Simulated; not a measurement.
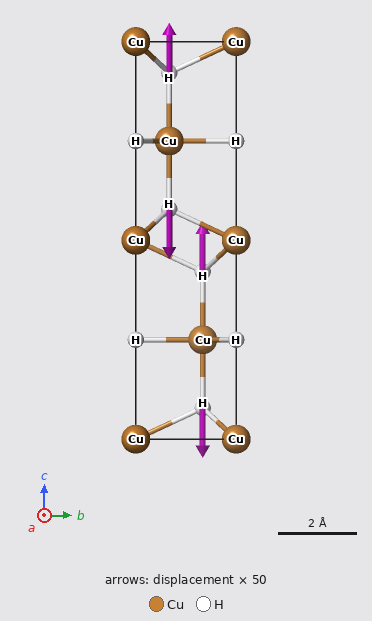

A relaxation of crystalline Cu2H3 (a generated structure, set up in P6_3/mmc) (coarse preliminary run). The starting structure is drawn; purple arrows show the displacements (the part carried along by the change of the cell is left out), 50 times their true length.

The picture is a ball-and-stick view of the cell of the calculation, seen along the a axis.

These are results of DFT PBE, scalar-relativistic, plane waves, PAW, not measurements.

The input:
```yaml
crystal:
  lattice:
    - [2.98522289, 0.0, 0.0]
    - [-1.49261145, 2.58527886, 0.0]
    - [0.0, 0.0, 10.23919007]
  atoms:
    - { symbol: Cu, position: [0.0, 0.0, 0.0] }
    - { symbol: Cu, position: [0.0, 0.0, 0.5] }
    - { symbol: Cu, position: [0.33333333, 0.66666667, 0.25] }
    - { symbol: Cu, position: [0.66666667, 0.33333333, 0.75] }
    - { symbol: H, position: [0.33333333, 0.66666667, 0.07848597] }
    - { symbol: H, position: [0.66666667, 0.33333333, 0.57848597] }
    - { symbol: H, position: [0.66666667, 0.33333333, 0.92151403] }
    - { symbol: H, position: [0.33333333, 0.66666667, 0.42151403] }
    - { symbol: H, position: [0.0, 0.0, 0.25] }
    - { symbol: H, position: [0.0, 0.0, 0.75] }
basis:
  ecutwfc: 420
kpoints:
  mp_grid: { grid: [6, 6, 2] }
hamiltonian:
  xc: pbe
scf:
  occupations: { method: gaussian, width: 0.1 }
  lower_state_search: "off"
output:
  forces: true
  stress: true
  eigenvalues: true
relax:
  adjacent_minimum: "off"
  f_tol: 0.04
  max_steps: 70
  cell: { stress_tol: 0.4 }
```

Launched with:
```bash
dft run input.yaml --threads 1 --pin off --max-ram 2560MiB --backend cpu --events-out ev --progress --plain --runs-dir out
```

Question: Which element moves most?

Answer: Hydrogen: up to 0.026 Å, against 0.000 Å for copper.

Question: Describe the change and its energy.

Answer: The largest moves relative to the cell, 0.026 Å, are those of H5, H6, H7 and H8. H8 goes along +c. Cu stays in place. The volume changes by −6.3 %, with a = b 2.985 → 2.963 Å (−0.7 %), c 10.239 → 9.733 Å (−4.9 %). Among the contacts that change: Cu3–H5 1.756 → 1.695 Å, Cu1–H5 1.902 → 1.863 Å, Cu3–H9 1.724 → 1.711 Å. The space group stays P6_3/mmc (No. 194). The energy falls by 9.7 meV per atom in 6 accepted moves (8 points after the start). The largest force component goes from 0.039 to 0.00072 eV/Å. Pressure: −5.68 GPa at the start and −0.01 GPa at the end. The line search rejected the trial step at point 4 of the run, counted from 0. The SCF was repeated once at an unchanged geometry on a basis and grid sized afresh for the cell, which shifted the energy by 0.7 meV per atom at most. The run took 27 s on 1 thread of Arm Neoverse V2, with other jobs on the host, peak memory 0.35 GiB.
